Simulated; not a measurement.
## Electronic structure of InGa₃As₄ in real space

Input file:

```
crystal:
  lattice:
    - [-2.8013323736, 2.8013323736, 5.6026647472]
    - [2.8013323736, -2.8013323736, 5.6026647472]
    - [2.8013323736, 2.8013323736, -5.6026647472]
  atoms:
    - { symbol: Ga, position: [0.75, 0.25, 0.5] }
    - { symbol: As, position: [0.125, 0.625, 0.0] }
    - { symbol: Ga, position: [0.5, 0.5, 0.0] }
    - { symbol: As, position: [0.875, 0.875, 0.5] }
    - { symbol: Ga, position: [0.25, 0.75, 0.5] }
    - { symbol: As, position: [0.625, 0.125, 0.0] }
    - { symbol: In, position: [0.0, 0.0, 0.0] }
    - { symbol: As, position: [0.375, 0.375, 0.5] }
kpoints:
  mp_grid: { grid: [6, 6, 6] }
hamiltonian:
  xc: pbe
scf:
  occupations: { method: fermi_dirac, width: 0.02 }
relax:
  f_tol: 0.005
  cell: {}
output:
  write_density: true
  write_potential: true
  elf: true
  volumetric_format: npy
```

Command:

```sh
dft run input.yaml --threads 2 --pin off --max-ram 20275MiB --backend cpu --events-out ev --progress --plain --runs-dir out
```

Below, planes, directions and counts refer to the conventional cell (a = 5.86 Å, b = 5.86 Å, c = 11.70 Å, α = 90.00°, β = 90.00°, γ = 90.00°).

The fields are those of the relaxed geometry.

Space group I-42m; started from the ordered alloy on zincblende lattice prototype, which need not be the ambient phase.

Computed with DFT, PBE, plane waves, PAW.

Core electrons are frozen (PAW), and the valence fields are smoothed inside the atomic spheres.

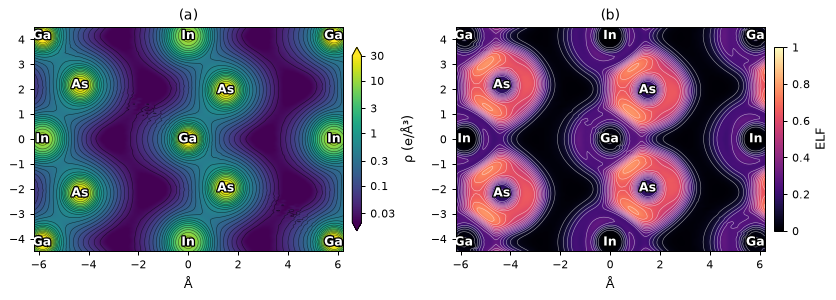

Figure 1. (a) valence electron density; (b) ELF on the (11̄0) plane of the conventional cell.

Read the bonding off the picture.

Answer.
- Atoms in the plane: Ga, As and In.
- Ga–As (2.49 Å): ρ at the midpoint is about 0.47 e/Å³; the ELF peaks at about 0.80 between the atoms, as expected for localised, covalent bonding.
- In–As (2.65 Å): ρ is about 0.4 e/Å³ halfway; the ELF peaks at about 0.75 between the atoms: a shared electron pair.
- Between the atoms the lowest density in this plane is 0.01 e/Å³.
- The features right at Ga lie inside the PAW spheres, where the map follows smoothed inner orbitals and isn't to be read closely.

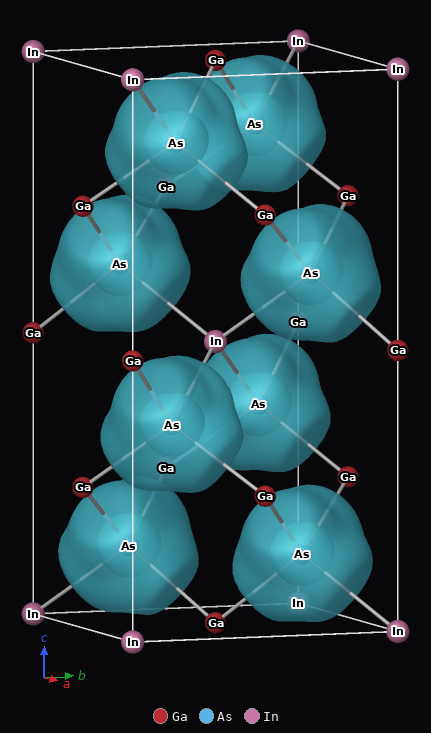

Figure 2. Isosurface of the ELF at 0.55 (cyan), seen slightly off an axis. Core shells and regions of very low density are left out. Sticks mark near contacts.

Describe the localisation domains.

Answer. The ELF exceeds this value in eight regions on As in which the atom's valence shell and bonds are merged, counted in one cell of 16 atoms. Regions shared between cells count once.

The PBE relaxation behind this (8 atoms in its input) took 68 s on 2 threads of AMD EPYC 7R13 (Zen 3), with a peak memory of 0.91 GiB. The host was shared, so the time is rough. The program was a development build.
